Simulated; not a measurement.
## Single-point calculation of WSe2 (part 2 of 2)

The same run, continued: WSe2 (R-3m, 6 atoms in the cell); DFT PBE+U, scalar-relativistic, plane waves, PAW, Ueff = 3 eV on W atom 1 d; Ueff = 3 eV on W atom 4 d, spin-polarised; cutoff 420 eV, 6×6×6 k-mesh, Gaussian smearing of 0.05 eV, collinear spins. The structure was built on a prototype by a generator; it need not be a known phase. It belongs to a series of runs on one base structure; here: from atoms, default search.

Geometry of the input (Å; fractional positions):
```
1.9394  -1.1197  11.7273
-1.9394  -1.1197  11.7273
0.0000  -4.4789  11.7273
W  0.0000  0.0000  0.0000
Se 0.2520  0.2520  0.8740
Se 0.7480  0.7480  0.6260
W  -0.0000  -0.0000  0.5000
Se 0.2520  0.2520  0.3740
Se 0.7480  0.7480  0.1260
```

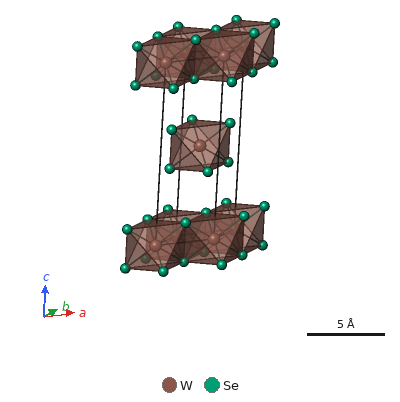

The structure as given in the input (polyhedral view of the reduced cell, seen slightly off an axis; polyhedra are completed across the faces of the cell). An atom can appear more than once, as a periodic image.

The program's output, continued:
```
SCF iter   1: F=—  HF=-42640.120192 eV  |F-HF|=—  |Δ(HF+E_count)|=         —  Δρ=2.28e-6 (↑2.28e-6 ↓2.28e-6)  dr2=2.08e-8  dr2_m=2.47e-9  M=-0.000 μB ∫|m|=6.052 μB  ethr=2.26e-11  ⟨swp⟩=1.0  Hψ=30600  notcnv=0
preconditioner: auto → Kerker (q_TF=auto, 2.507 Å⁻¹)  [metal: Δε(μ)=0.003 eV  Ē_g=8.851 eV  σ=0.050 eV  W_gap=0.04  n_scr=44 (ndim 8)  ℏωp=18.0 eV  f_vac=0.079  D(μ)=12.68/eV (n_scr^D=158)]
spin=Collinear: Kerker preconditioning applied to the charge; magnetization (m = ρ↑ − ρ↓) channel mixes plain (no charge-response kernel on spin).
SCF iter   2: F=—  HF=-42640.120853 eV  |F-HF|=—  |Δ(HF+E_count)|=   6.61e-4  Δρ=1.85e-4 (↑1.85e-4 ↓1.85e-4)  dr2=1.42e-4  dr2_m=1.22e-5  M=0.000 μB ∫|m|=6.024 μB  ethr=1.09e-6  ⟨swp⟩=1.0  Hψ=28324  notcnv=0
SCF iter   3: F=—  HF=-42640.121094 eV  |F-HF|=—  |Δ(HF+E_count)|=   2.42e-4  Δρ=3.38e-5 (↑3.33e-5 ↓3.38e-5)  dr2=6.13e-6  dr2_m=5.68e-7  M=-0.001 μB ∫|m|=5.988 μB  ethr=1.77e-7  ⟨swp⟩=1.0  Hψ=22472  notcnv=0
SCF iter   4: F=—  HF=-42640.121094 eV  |F-HF|=—  |Δ(HF+E_count)|=   5.37e-8  Δρ=3.76e-6 (↑3.76e-6 ↓3.57e-6)  dr2=2.14e-7  dr2_m=6.52e-9  M=-0.000 μB ∫|m|=5.988 μB  ethr=8.15e-9  ⟨swp⟩=1.0  Hψ=17664  notcnv=0
SCF iter   5: F=—  HF=-42640.121094 eV  |F-HF|=—  |Δ(HF+E_count)|=  9.46e-10  Δρ=1.85e-6 (↑1.85e-6 ↓1.43e-6)  dr2=9.53e-8  dr2_m=1.55e-9  M=0.000 μB ∫|m|=5.988 μB  ethr=1.09e-10  ⟨swp⟩=1.1  Hψ=18134  notcnv=0
SCF iter   6: F=-42640.121094 eV  HF=-42640.121094 eV  |F-HF|=2.15e-8  |Δ(HF+E_count)|=   2.47e-9  Δρ=8.60e-7 (↑6.99e-7 ↓8.60e-7)  dr2=2.26e-8  dr2_m=3.89e-10  M=0.000 μB ∫|m|=5.988 μB  ethr=1.09e-10  ⟨swp⟩=1.0  Hψ=16320  notcnv=0
SCF iter   7: F=-42640.121094 eV  HF=-42640.121094 eV  |F-HF|=2.15e-8  |Δ(HF+E_count)|=    0.00e0  Δρ=8.60e-7 (↑6.99e-7 ↓8.60e-7)  dr2=2.26e-8  dr2_m=3.89e-10  M=0.000 μB ∫|m|=5.988 μB  ethr=2.45e-11  ⟨swp⟩=1.1  Hψ=16459  notcnv=0
SCF 2 converged in 7 iterations: F = -42640.121094 eV  dr2 = 2.26e-8
  greatest PAW one-centre occupation: 1.000 electrons in one spin orbital (limit 2), on the Se atom at site 4 (counted from 0), in its partial waves of l = 2
WARN: an SCF from ferromagnetic starting moments (-2.08, 0.00, 0.00, -2.08, 0.00, 0.00 Bohr magnetons, atom by atom) was not made, by what the run has read of turns of its moments that order reads lower: the deck asks for what bars it, or types moments that do (magnetization.spin_polarized, in the input reference, names some of the keys), or the run goes by scf.lower_state_search: light, the default, which as a rule tries one only behind a close that has lost an order of both signs, or on which an open d or half-filled 4f shell of a PAW file has lost a moment that was set nearer to Hund's than to what is left; or, under a Hubbard U, one that names an f shell that the input leaves bare beside given moments, or a larger moment for a shell of low spin that is given one. standard, with a start from the atoms, tries one behind each close (in a relaxation, ahead of its steps or at their end). To set out from that order, type those moments (crystal.atoms[].spin; where shells were raised to Hund's moment, beside crystal.symmetry.detect: false) under scf.lower_state_search: light. The bands of the close that named these starting moments, or of the one ahead of a search that led to it (under cold or Methfessel-Paxton smearing those of the Gaussian ahead of it) read a cost of -8.43 meV for the turn to them, carried on from a small turn (-8.43 by the pairs of d shells alone)
SCF converged after 20 iterations
Magnetization: 0.0000 μB (46.0000 up, 46.0000 down)
Absolute magnetization: 6.0047 μB (∫|ρ↑−ρ↓|, with the PAW one-centre terms)
Spin contamination: 2.4603 ħ² per cell (⟨S²⟩ above its minimum at these occupations)
Per-site moments (μB) at R_I (Å): [(1.8288430646507015, 1.096212130090305), (0.175084730094768, 1.096212130090305), (-0.17508473009476838, 1.0962121300903056), (-1.8288430646507015, 1.096212130090305), (-0.17508473009476802, 1.096212130090305), (0.1750847300947682, 1.0962121300903052)]
Free energy (F): -42640.120192 eV
Harris-Foulkes:  -42640.120192 eV  (|F-HF|=1.14e-8)
Internal energy: -42640.104337 eV  (E = F + TS)
E sigma→0 (E₀):  -42640.112265 eV
Entropy (-TS):   -0.015855 eV (-2.642 meV/atom)
Fermi energy:    8.960055 eV
--- Per-component energies (eV) ---
  E_band       = -1990.220605
  E_kinetic    = 1364.648212
  E_local      = -12501.253355  (includes V_loc(G=0)·N_el)
  E_nonlocal   = -2376.603706
  E_hartree    = 5883.624665
  E_xc         = -944.928350
  E_vxc        = -862.603599  (∫ρ·V_xc dr)
  E_hubbard    = 4.816829  (on-site DFT+U / exact-exchange correction)
  E_vhub       = -4.160932  (the Hubbard potential's part of the band-sum identity)
  E_paw        = -24772.258731  (= ΣΔE_a)
  E_vpaw       = 622.499864  (= ΣTr[D̂ρ^β])
  E_aug_tail   = -0.002500  (compensation charges beyond the density's cutoff)
  E_ewald      = -9298.147402
  E_smearing   = -0.015855  (= −TS)
  E_closure    = -0.000000  (closes the sum)
  Σ components = -42640.120192   (vs F -42640.120192, Δ=0.00e0)
--- Forces (eV/Å), atoms counted from 1 ---
  atom   1  W     -0.00000000     0.00000000     0.00000000
  atom   2  Se     0.00000000     0.00000000     0.32906885
  atom   3  Se    -0.00000000    -0.00000000    -0.32906885
  atom   4  W     -0.00000000     0.00000000     0.00000000
  atom   5  Se     0.00000000     0.00000000     0.32906885
  atom   6  Se    -0.00000000    -0.00000000    -0.32906885
  max |Σ_I F_I| component: 4.21e-29 eV/Å
--- Stress (GPa, compression-positive) ---
       -4.652657      -0.000000       0.000000
       -0.000000      -4.652657       0.000000
        0.000000       0.000000      -0.253135
  P = ⅓ Tr σ = -3.1861 GPa (-31.861 kbar)
--- Band table (eV; the first three rows and the last of 64) ---
  k-point 0 ↑: bands = ["-65.5108", "-64.5368", "-38.2409", "-38.2409", "-38.2401", "-38.2401", "-38.2291", "-38.2291", "-38.2287", "-38.2287", "-38.2227", "-38.2226", "-38.2092", "-38.2092", "-38.2085", "-38.2085", "-38.1992", "-38.1992", "-38.1985", "-38.1985", "-38.1936", "-38.1935", "-29.9231", "-29.8529", "-29.8529", "-28.5973", "-28.5267", "-28.5267", "-4.6370", "-4.3619", "-3.5035", "-3.0275", "3.7914", "5.1227", "5.1227", "5.2880", "5.9975", "5.9975", "7.0723", "7.1738", "7.1738", "8.4180", "8.4303", "8.4303", "8.7298", "8.7298", "9.2790", "10.9890", "10.9890", "11.4726", "12.7463", "12.7463", "13.2142", "13.5228", "13.5228", "13.5536", "14.3494", "15.5683"]
  k-point 1 ↑: bands = ["-65.5105", "-64.5367", "-38.2407", "-38.2407", "-38.2402", "-38.2400", "-38.2292", "-38.2292", "-38.2286", "-38.2286", "-38.2226", "-38.2225", "-38.2090", "-38.2090", "-38.2086", "-38.2083", "-38.1993", "-38.1993", "-38.1985", "-38.1984", "-38.1935", "-38.1935", "-29.9213", "-29.8626", "-29.8552", "-28.5954", "-28.5364", "-28.5289", "-4.3999", "-4.1360", "-3.4625", "-3.0595", "4.1150", "4.7504", "5.3651", "5.3719", "5.6032", "6.0846", "6.2947", "6.7322", "7.1427", "7.5946", "7.8672", "7.9964", "8.9686", "8.9903", "9.4550", "10.9339", "11.5878", "11.7789", "12.0844", "12.4621", "12.7241", "13.2757", "14.4391", "14.7169", "15.6005", "15.6067"]
  k-point 2 ↑: bands = ["-65.5102", "-64.5363", "-38.2404", "-38.2403", "-38.2403", "-38.2399", "-38.2295", "-38.2292", "-38.2287", "-38.2285", "-38.2225", "-38.2224", "-38.2087", "-38.2087", "-38.2086", "-38.2081", "-38.1994", "-38.1993", "-38.1986", "-38.1984", "-38.1933", "-38.1933", "-29.9178", "-29.8817", "-29.8596", "-28.5916", "-28.5560", "-28.5334", "-3.8458", "-3.6408", "-3.3695", "-3.1360", "3.8429", "4.7366", "4.9618", "5.1180", "5.6288", "5.6505", "6.2378", "6.5830", "6.6200", "7.2563", "7.4172", "7.8411", "8.1016", "8.7002", "9.1644", "10.6634", "11.9478", "12.0322", "12.4125", "12.5251", "12.9697", "13.3678", "14.1632", "14.6066", "15.3183", "15.6738"]
  k-point 31 ↓: bands = ["-65.5108", "-64.5368", "-38.2409", "-38.2409", "-38.2401", "-38.2401", "-38.2291", "-38.2291", "-38.2287", "-38.2287", "-38.2227", "-38.2226", "-38.2092", "-38.2092", "-38.2085", "-38.2085", "-38.1992", "-38.1992", "-38.1985", "-38.1985", "-38.1936", "-38.1935", "-29.9231", "-29.8529", "-29.8529", "-28.5973", "-28.5267", "-28.5267", "-4.5419", "-4.4996", "-3.3461", "-3.1470", "4.0003", "4.8250", "5.1232", "5.1232", "5.9962", "5.9962", "7.1704", "7.1704", "7.8728", "8.3733", "8.4907", "8.4907", "8.6171", "8.6692", "8.6692", "10.9928", "10.9928", "11.4526", "12.7572", "12.7572", "13.5051", "13.5051", "13.7149", "14.0363", "14.2051", "14.6022"]
Occupation matrices written to [file]
--- Löwdin populations: 6 sites ---
  site symbol       q [e]    m [muB]
     0      W     13.2683     2.6528
     1     Se     16.2900     0.2958
     2     Se     16.2900    -0.2958
     3      W     13.2683    -2.6528
     4     Se     16.2900    -0.2958
     5     Se     16.2900     0.2958
  spilling = 0.003300 (of n_electrons = 92.000000)
--- Occupation matrices: 2 shells (run DFT+U table (all-electron-ortho-atomic); ε = 8.83e-3) ---
  W0 d_5D: site group D3d (-3m)
  W0 d_5D up     Tr n = 3.5750  λ = 0.508 0.508 0.803 0.878 0.878  [2× xz 0.32 (Eg 1.00) Eg(1.00) | z2 1.00 (T2g 1.00) A1g(1.00) | 2× x2-y2 0.32 (T2g 1.00) Eg(1.00)]
  W0 d_5D dn     Tr n = 1.0232  λ = 0.098 0.102 0.102 0.360 0.360  [3× z2 0.33 (T2g 1.00) Eg(0.67) | 2× xz 0.31 (Eg 1.00) Eg(1.00)]
  W3 d_5D: site group D3d (-3m)
  W3 d_5D up     Tr n = 1.0232  λ = 0.098 0.102 0.102 0.360 0.360  [3× z2 0.33 (T2g 1.00) Eg(0.67) | 2× xz 0.31 (Eg 1.00) Eg(1.00)]
  W3 d_5D dn     Tr n = 3.5750  λ = 0.508 0.508 0.803 0.878 0.878  [2× xz 0.32 (Eg 1.00) Eg(1.00) | z2 1.00 (T2g 1.00) A1g(1.00) | 2× x2-y2 0.32 (T2g 1.00) Eg(1.00)]
  Tr n, λ and their labels are of the run-group-symmetrised matrices; stabiliser: 24 of 48 elements of G0×{1,Θ} (closed), max defect 2.3e-15 at τ = 1.9e-3
```

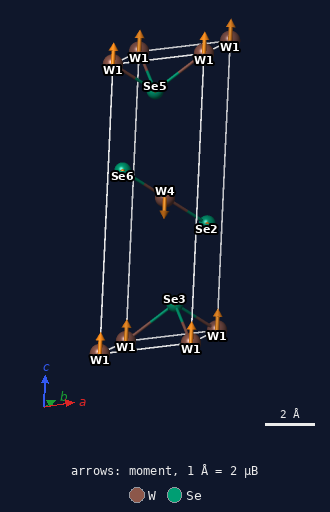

Magnetic moments of the sites as orange arrows (ball-and-stick view of the reduced cell, seen slightly off an axis; atoms are numbered from 1 in the order of the input); small moments hardly show. The run is collinear, so the axis drawn is arbitrary. Site moments: W1 (1.83 μB); W4 (−1.83 μB); Se3 (−0.18 μB); Se6 (0.18 μB); Se5 (−0.18 μB); Se2 (0.18 μB). They are counted near the atoms and needn't add up to the moment of the cell.

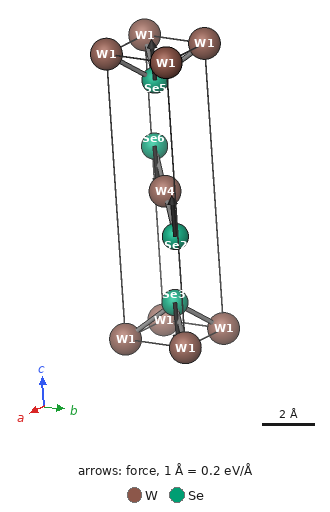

Forces on the atoms as black arrows (ball-and-stick view of the reduced cell, seen slightly off an axis; atoms are numbered from 1 in the order of the input). The largest act on all 4 Se atoms (0.33 eV/Å). The geometry is not a stationary point of this energy.

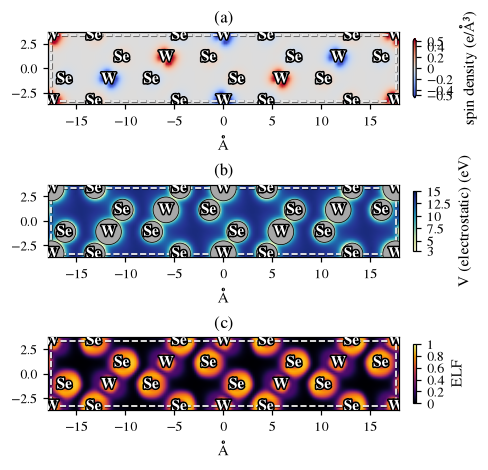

(a) spin density; (b) electrostatic potential (local pseudopotential plus Hartree) felt by an electron; (c) ELF on the (110) plane of the conventional cell of the magnetic structure. Grey discs, where drawn, cover atomic cores. W–Se (2.66 Å): the ELF is about 0.50 at the midpoint. The strong features right at W lie inside the PAW spheres (semicore, d or f shells) and say nothing about bonding. The cell of the calculation (6 atoms) carries 0.0 μB net. Outside the cores the potential energy rises away from the atoms and is highest about 2.6 Å from the nearest atoms; outside the discs it spans about 11 eV, and its zero is arbitrary. The plotted fields are those of the smooth pseudo-waves, so they aren't physical inside the PAW spheres.

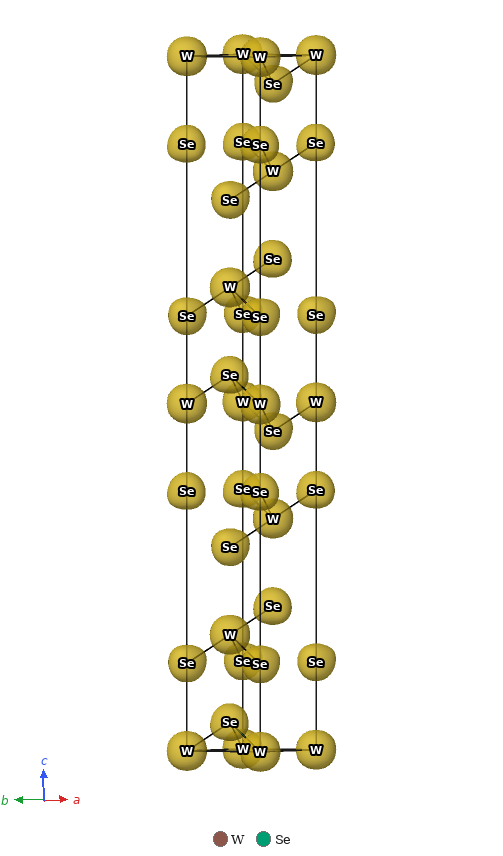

Isosurface of the valence pseudo-density at 0.6 e/Å³ (yellow), seen at an oblique angle. Sticks mark near contacts. The outline is the cell set on symmetry axes of the magnetic structure. At this value the density breaks into separate islands; it holds about 75 % of the electrons treated as valence (semicore included). It is pinched off along the W–Se (2.66 Å) contacts. On the grid the lowest density along these lines, outside the cores, is 0.43 e/Å³ (W–Se, 2.66 Å).

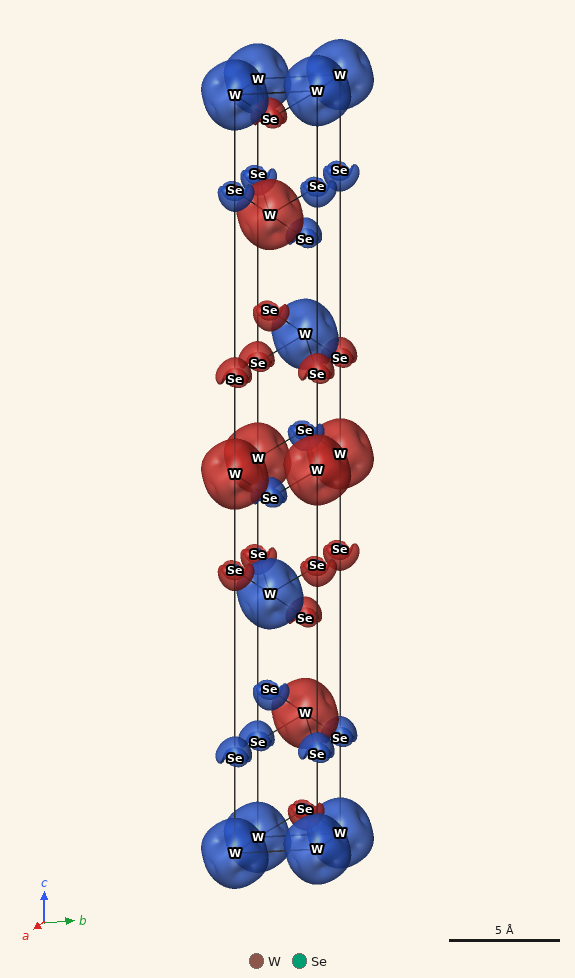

Isosurfaces of the magnetisation density (up minus down) at +0.04 (blue) and −0.04 e/Å³ (red), seen slightly off an axis. Sticks mark near contacts. The outline is the cell set on symmetry axes of the magnetic structure. The cell of the calculation (6 atoms) carries 0.0 μB net.

Cost: the run behind this (6 atoms in its input) took 3 min of wall time on 4 threads of Arm Neoverse V2, with a peak memory of 3.5 GiB. Launch command: `dft run input.yaml --threads 4 --pin off --max-ram 6144MiB --backend cpu --events-out ev --progress --plain --runs-dir out`. The host was shared with other jobs. The program was a development build.
